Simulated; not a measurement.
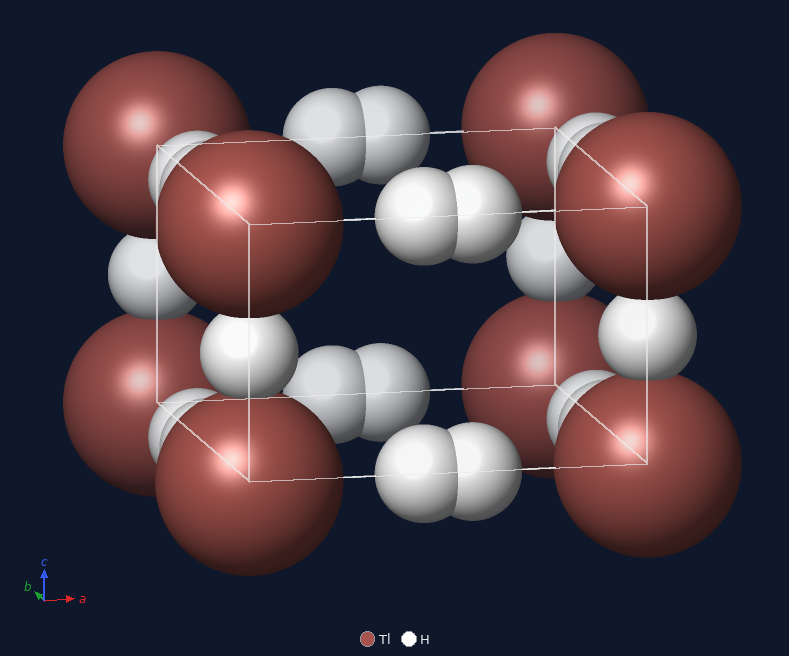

The image is a space-filling drawing of a crystal, viewed slightly off an axis. The frame is the conventional unit cell; atoms at its boundary are shown with their periodic copies. Finite groups of bonded atoms are drawn whole. Cell: a = 6.29 Å, b = 6.29 Å, c = 4.04 Å, α = 90.00°, β = 90.00°, γ = 90.00°.

The cell started as a random cell made by a generator, so it need not be a real form of the compound. Earlier steps of the study may have refined or changed the cell and positions. An electronic-structure calculation with the program was run on it.

**Describe the crystal.**

This is TlH$_{5}$. Symmetry: P4/mmm (No. 123), primitive tetragonal lattice. One cell contains 1 Tl, 5 H, 6 atoms in all. Each Tl atom is coordinated by two H in a linear arrangement at about 2.0 Å. H takes two kinds of site: 4l with one H at about 0.8 Å; 1b with two Tl in a linear arrangement at about 2.0 Å.

All computed values are from DFT PBE, scalar-relativistic, plane waves, PAW. Settings: plane waves up to 420 eV, a 6×6×10 k-point mesh, Gaussian smearing of 0.1 eV, no spin polarisation.

**What is the electronic character?**

No gap: in this calculation bands cross the Fermi level.

**What are the atomic charges by Bader's partition?**

Tl +0.36 e; H -0.23 to -0.03 e.

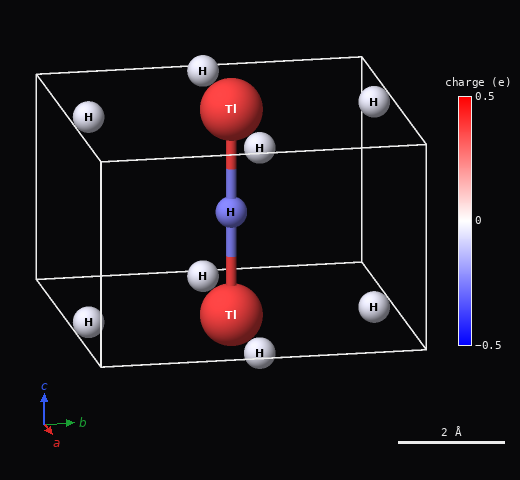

The atoms coloured by those charges. The run's cell of 6 atoms is drawn, so axes and origin can differ from the first picture.

**Is the structure in equilibrium?**

Yes. All forces vanish to within 0.01 eV/Å. The pressure is 0.0 GPa, close to zero.

Cost: the PBE single point behind this (6 atoms in its input) took 81 s (wall time) on one thread of Arm Neoverse V2, with a peak memory of 0.55 GiB. Launch command: `dft run input.yaml --threads 1 --pin off --max-ram 2048MiB --backend cpu --events-out ev --progress --plain --runs-dir out`. The host was shared, so the time is rough. The program was a development build.
